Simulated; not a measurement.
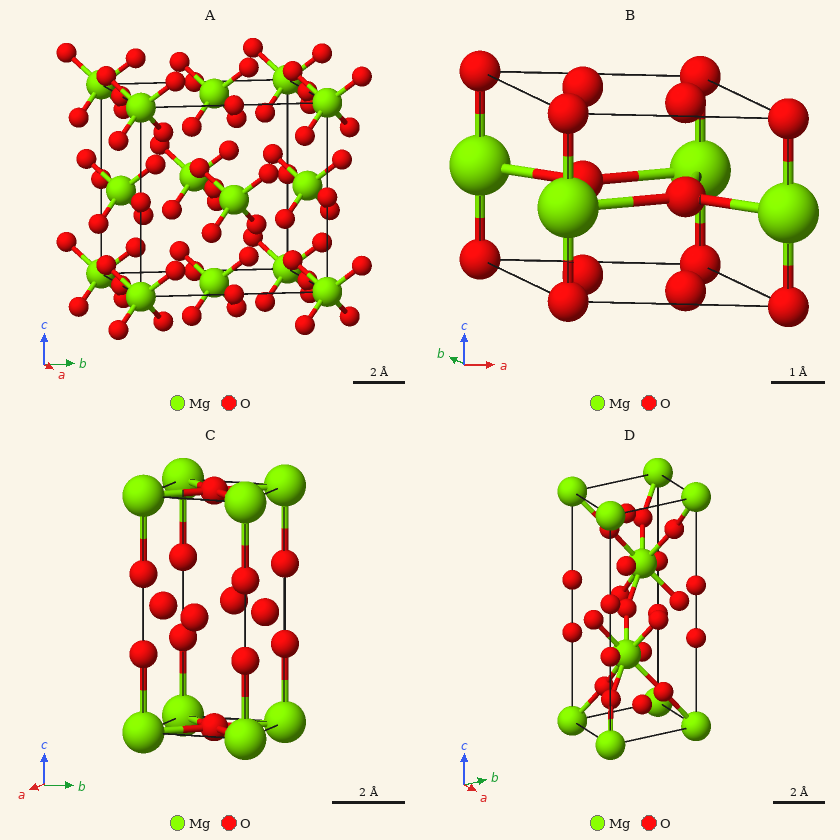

Four structures of MgO5, each relaxed to rest (conventional cells in solid outline, small ones repeated, each panel with its own scale). Method: DFT PBE, scalar-relativistic, plane waves, PAW, with collinear spins.

> Name the structure in each panel.

A: 24 atoms a cell on a face-centred cubic lattice, F-43m; B: 6 atoms a cell on a primitive hexagonal lattice, P6/mmm; C: 6 atoms a cell on a primitive tetragonal lattice, P4/mmm; D: 18 atoms a cell on a rhombohedral (trigonal R) lattice, R32.

> Rank them by energy, lowest first.

B, then C (+121 meV/atom), D (+211 meV/atom) and A (+514 meV/atom), energies at zero smearing.

> Collect the results in a table.

| panel | structure | E − E(lowest) (meV/atom) | volume (Å³/atom) | gap (eV) |
| --- | --- | --- | --- | --- |
| B | P6/mmm | 0 | 9.6 | metal |
| C | P4/mmm | 121 | 10.4 | metal |
| D | R32 | 211 | 11.0 | metal |
| A | F-43m | 514 | 17.5 | metal |

Some of these may be structure types tried for this composition rather than known phases, and the most stable form need not be among them. Gaps are taken on the k-mesh, the band path or extra points of each run.

Cost: 4 timed runs behind this (inputs of 6 atoms) needed 1.9 to 7.8 min of wall time each, on one thread of Arm Neoverse V2. Launch command: `dft run input.yaml --threads 1 --pin off --max-ram 2560MiB --backend cpu --events-out ev --progress --plain --runs-dir out`. The hosts were shared with other jobs. The program was a development build.
